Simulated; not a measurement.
## Ga$_{2}$AsP: one change and its effect

System: Ga$_{2}$AsP (8 atoms in the cell).
Method of the first run: DFT, r2SCAN, plane waves, PAW, no spin polarisation.

The structure was built on a prototype by a generator; it need not be a known phase. The geometry comes from this level: r2SCAN. Text and figures count atoms from 1; the logs count them from 0 in places.

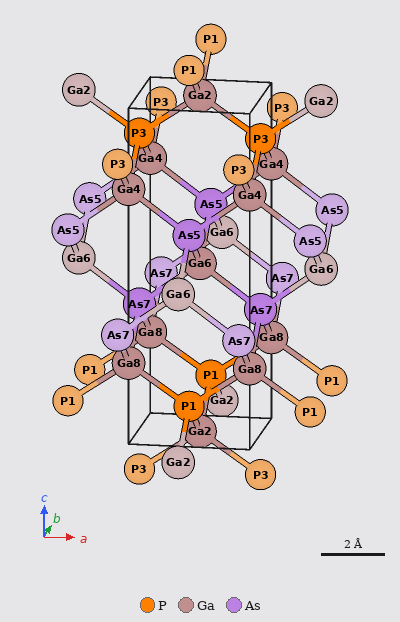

The input geometry (ball-and-stick view of the cell of the calculation, seen slightly off an axis; neighbours outside the cell are drawn fainter; atoms are numbered from 1 in the order of the input). Near neighbours in the crystal (not all of them lie inside the picture): P has 4 Ga at 2.38 Å; Ga has 4 P at 2.38 Å; Ga has 2 As at 2.44 Å and 2 P at 2.38 Å; As has 4 Ga at 2.43 to 2.44 Å; Ga has 4 As at 2.43 Å.

Input, the first run:
```yaml
crystal:
  lattice:
    - [3.9320886952, 0.0, 0.0]
    - [0.0, 3.9320886952, 0.0]
    - [0.0, 0.0, 11.1039089601]
  atoms:
    - { symbol: P, position: [0.5, 0.0, 0.1207086257] }
    - { symbol: Ga, position: [0.5, 0.5, 0.0] }
    - { symbol: P, position: [0.0, 0.5, 0.8792913743] }
    - { symbol: Ga, position: [0.0, 0.0, 0.7587346624] }
    - { symbol: As, position: [0.5, 0.0, 0.629264991] }
    - { symbol: Ga, position: [0.5, 0.5, 0.5] }
    - { symbol: As, position: [0.0, 0.5, 0.370735009] }
    - { symbol: Ga, position: [0.0, 0.0, 0.2412653376] }
kpoints:
  mp_grid: { grid: [6, 6, 2] }
  band_path:
    path:
      - [0.0, 0.0, 0.0]
      - [0.0, 0.5, 0.0]
      - [0.5, 0.5, 0.0]
      - [0.0, 0.0, 0.5]
      - [0.0, 0.5, 0.5]
      - [0.5, 0.5, 0.5]
    npoints: 1
hamiltonian:
  xc: r2scan
scf:
  occupations: { method: fixed }
  n_extra_bands: 6
output:
  forces: true
  stress: true
  eigenvalues: true
```

Command:
```bash
dft run input.yaml --threads 2 --pin off --max-ram 3686MiB --backend cpu --events-out ev --progress --plain --runs-dir out
```

Hardware: 2 threads of Arm Neoverse V1, 24 GiB of memory available, shared host.

Output, shortened to warnings, some set-up lines, iterations and results (the first run):
```
Basis set: ecut = 500 eV, 4361 PW (Γ), exchange–correlation on 120×120×324 points (64 copies of the dense FFT grid, shifted against one another)
Symmetry: 8 space group operations
k-points: 20 of 72
Initial density: superposition of atomic densities (neutral atoms: chi_scale 0, normalization atom), corrected by the library's trained network
[...]
SCF iter   1: F=—  HF=-26412.367890 eV  |F-HF|=—  |Δ(HF+E_count)|=         —  Δρ=8.41e-3  dr2=6.66e-2  dr2_τ=2.28e-2  ethr=1.77e-3  ⟨swp⟩=5.2  Hψ=3483  notcnv=0  defer=55
SCF iter   2: F=—  HF=-26412.401537 eV  |F-HF|=—  |Δ(HF+E_count)|=   3.36e-2  Δρ=2.06e-3  dr2=4.94e-3  dr2_τ=3.00e-4  ethr=7.24e-5  ⟨swp⟩=3.0  Hψ=2247  notcnv=0  defer=80
SCF iter   3: F=—  HF=-26412.400112 eV  |F-HF|=—  |Δ(HF+E_count)|=   1.42e-3  Δρ=1.88e-3  dr2=2.72e-3  dr2_τ=2.98e-5  ethr=5.37e-6  ⟨swp⟩=2.0  Hψ=1767  notcnv=0  defer=80
SCF iter   4: F=—  HF=-26412.400507 eV  |F-HF|=—  |Δ(HF+E_count)|=   3.94e-4  Δρ=2.75e-4  dr2=1.74e-4  dr2_τ=3.09e-6  ethr=2.95e-6  ⟨swp⟩=2.0  Hψ=1285  notcnv=0  defer=80
SCF iter   5: F=—  HF=-26412.400488 eV  |F-HF|=—  |Δ(HF+E_count)|=   1.87e-5  Δρ=9.25e-5  dr2=1.59e-5  dr2_τ=6.90e-7  ethr=1.89e-7  ⟨swp⟩=2.3  Hψ=1936  notcnv=0  defer=80
SCF iter   6: F=—  HF=-26412.400516 eV  |F-HF|=—  |Δ(HF+E_count)|=   2.85e-5  Δρ=3.88e-5  dr2=3.74e-6  dr2_τ=1.14e-7  ethr=1.73e-8  ⟨swp⟩=2.1  Hψ=1934  notcnv=0  defer=76
SCF iter   7: F=—  HF=-26412.400518 eV  |F-HF|=—  |Δ(HF+E_count)|=   1.97e-6  Δρ=8.77e-6  dr2=1.95e-7  dr2_τ=2.57e-9  ethr=4.07e-9  ⟨swp⟩=2.0  Hψ=1569  notcnv=0  defer=76
SCF iter   8: F=-26412.400518 eV  HF=-26412.400518 eV  |F-HF|=9.02e-8  |Δ(HF+E_count)|=   2.91e-8  Δρ=5.45e-6  dr2=4.14e-8  dr2_τ=9.71e-10  ethr=1.09e-10  ⟨swp⟩=13.6  Hψ=5007 …
SCF 1 converged in 8 iterations: F = -26412.400518 eV  dr2 = 4.14e-8
NSCF: frozen V_eff on 6 k-points
SCF converged after 8 iterations
Free energy (F): -26412.400518 eV
Harris-Foulkes:  -26412.400518 eV  (|F-HF|=9.02e-8)
Internal energy: -26412.400518 eV  (E = F + TS)
E sigma→0 (E₀):  -26412.400518 eV
Fermi energy:    7.453643 eV
--- Per-component energies (eV) ---
  E_band       = -804.220730
  E_kinetic    = 807.705558
  E_local      = -13201.403901  (includes V_loc(G=0)·N_el)
  E_nonlocal   = 435.094539
  E_hartree    = 6471.115260
  E_xc         = -514.986066
  E_vxc        = -537.193323  (∫ρ·V_xc dr)
  E_paw        = -12863.869205  (= ΣΔE_a)
  E_vpaw       = -1277.689728  (= ΣTr[D̂ρ^β])
  E_aug_tail   = -0.000170  (compensation charges beyond the density's cutoff)
  E_vtau       = 27.034853  (kinetic-family band-sum trace: ∫τ·v_τ [+ j·A + Jᵃ·Aᵃ] dr)
  E_ewald      = -7540.347753
  E_core_change = -5.708779  (= ΣΔE_core)
  E_smearing   = -0.000000  (= −TS)
  E_closure    = -0.000000  (closes the sum)
  Σ components = -26412.400518   (vs F -26412.400518, Δ=0.00e0)
--- Forces (eV/Å), atoms counted from 1 ---
  atom   1  P      0.00000000     0.00000000     0.00000477
  atom   2  Ga     0.00000000     0.00000000     0.00000000
  atom   3  P     -0.00000000     0.00000000    -0.00000477
  atom   4  Ga    -0.00000000     0.00000000     0.00054368
  atom   5  As     0.00000000     0.00000000     0.00061939
  atom   6  Ga    -0.00000000     0.00000000     0.00000000
  atom   7  As     0.00000000     0.00000000    -0.00061939
  atom   8  Ga    -0.00000000     0.00000000    -0.00054368
  max |Σ_I F_I| component: 1.26e-24 eV/Å
--- Stress (GPa, compression-positive) ---
       -0.004055       0.000000      -0.000000
        0.000000      -0.004055       0.000000
        0.000000       0.000000      -0.001863
  P = ⅓ Tr σ = -0.0033 GPa (-0.033 kbar)
```

For the second run the input was changed thus:
```diff
-  xc: r2scan
+  xc: pbe
```

What does this change do to the results?

The total energies belong to different methods, so their difference says nothing on which is more stable or more accurate. The gap on the mesh goes from 1.59 to 1.08 eV. The pressure goes from 0.00 to 2.63 GPa. The largest force goes from 0.001 to 0.057 eV/Å. The functional changes from r2SCAN to PBE. The SCF takes 7 iterations against 8. The default cutoff goes from 500 to 420 eV with the change. The plane waves at Γ go from 4361 to 3413. On the same kind of shared host the second run took about 0.59 times as long.

Output, shortened to warnings, some set-up lines, iterations and results (the second run):
```
Basis set: ecut = 420 eV, 3413 PW (Γ), exchange–correlation on 54×54×150 points (8 copies of the dense FFT grid, shifted against one another)
Symmetry: 8 space group operations
k-points: 20 of 72
Initial density: superposition of atomic densities (neutral atoms: chi_scale 0, normalization atom), corrected by the library's trained network
[...]
SCF iter   1: F=—  HF=-26358.702143 eV  |F-HF|=—  |Δ(HF+E_count)|=         —  Δρ=1.47e-3  dr2=6.05e-3  ethr=1.77e-3  ⟨swp⟩=5.3  Hψ=3494  notcnv=0  defer=61
SCF iter   2: F=—  HF=-26358.694837 eV  |F-HF|=—  |Δ(HF+E_count)|=   7.31e-3  Δρ=9.52e-4  dr2=1.93e-3  ethr=6.58e-6  ⟨swp⟩=3.0  Hψ=2137  notcnv=0  defer=80
SCF iter   3: F=—  HF=-26358.694626 eV  |F-HF|=—  |Δ(HF+E_count)|=   2.12e-4  Δρ=4.20e-4  dr2=5.18e-4  ethr=2.10e-6  ⟨swp⟩=2.0  Hψ=1766  notcnv=0  defer=80
SCF iter   4: F=—  HF=-26358.694707 eV  |F-HF|=—  |Δ(HF+E_count)|=   8.13e-5  Δρ=1.74e-4  dr2=6.50e-5  ethr=5.63e-7  ⟨swp⟩=2.0  Hψ=1347  notcnv=0  defer=80
SCF iter   5: F=—  HF=-26358.694749 eV  |F-HF|=—  |Δ(HF+E_count)|=   4.24e-5  Δρ=4.57e-5  dr2=7.11e-6  ethr=7.06e-8  ⟨swp⟩=2.0  Hψ=1728  notcnv=0  defer=68
SCF iter   6: F=—  HF=-26358.694757 eV  |F-HF|=—  |Δ(HF+E_count)|=   7.40e-6  Δρ=1.69e-5  dr2=9.24e-7  ethr=7.72e-9  ⟨swp⟩=2.3  Hψ=1937  notcnv=0  defer=71
SCF iter   7: F=-26358.694757 eV  HF=-26358.694757 eV  |F-HF|=5.14e-9  |Δ(HF+E_count)|=   3.67e-7  Δρ=5.39e-6  dr2=3.76e-8  ethr=1.09e-10  ⟨swp⟩=12.2  Hψ=6103  notcnv=0
SCF 1 converged in 7 iterations: F = -26358.694757 eV  dr2 = 3.76e-8
NSCF: frozen V_eff on 6 k-points
SCF converged after 7 iterations
Free energy (F): -26358.694757 eV
Harris-Foulkes:  -26358.694757 eV  (|F-HF|=5.14e-9)
Internal energy: -26358.694757 eV  (E = F + TS)
E sigma→0 (E₀):  -26358.694757 eV
Fermi energy:    7.671199 eV
--- Per-component energies (eV) ---
  E_band       = -747.629613
  E_kinetic    = 811.124810
  E_local      = -13188.983743  (includes V_loc(G=0)·N_el)
  E_nonlocal   = 426.094108
  E_hartree    = 6457.190634
  E_xc         = -558.284884
  E_vxc        = -512.787621  (∫ρ·V_xc dr)
  E_paw        = -12765.487489  (= ΣΔE_a)
  E_vpaw       = -1197.456280  (= ΣTr[D̂ρ^β])
  E_aug_tail   = -0.000440  (compensation charges beyond the density's cutoff)
  E_ewald      = -7540.347753
  E_smearing   = -0.000000  (= −TS)
  E_closure    = 0.000000  (closes the sum)
  Σ components = -26358.694757   (vs F -26358.694757, Δ=0.00e0)
--- Forces (eV/Å), atoms counted from 1 ---
  atom   1  P      0.00000000     0.00000000    -0.00486194
  atom   2  Ga    -0.00000000     0.00000000     0.00000000
  atom   3  P      0.00000000     0.00000000     0.00486194
  atom   4  Ga     0.00000000     0.00000000     0.05667900
  atom   5  As     0.00000000     0.00000000     0.00474131
  atom   6  Ga     0.00000000     0.00000000     0.00000000
  atom   7  As     0.00000000     0.00000000    -0.00474131
  atom   8  Ga    -0.00000000     0.00000000    -0.05667900
  max |Σ_I F_I| component: 3.47e-17 eV/Å
--- Stress (GPa, compression-positive) ---
        2.638196       0.000000       0.000000
        0.000000       2.638196       0.000000
        0.000000       0.000000       2.612545
  P = ⅓ Tr σ = 2.6296 GPa (26.296 kbar)
```

The two runs side by side:

```tsv
quantity	the first run	the second run
outcome	converged	converged
free energy per atom (eV)	−3301.5501	−3294.8368
gap on the mesh (eV)	1.59	1.08
pressure (GPa)	0.00	2.63
largest force (eV/Å)	0.001	0.057
SCF iterations	8	7
irreducible k-points	20	20
plane waves at Γ	4361	3413
wall time (shared host)	24 s	14 s
```
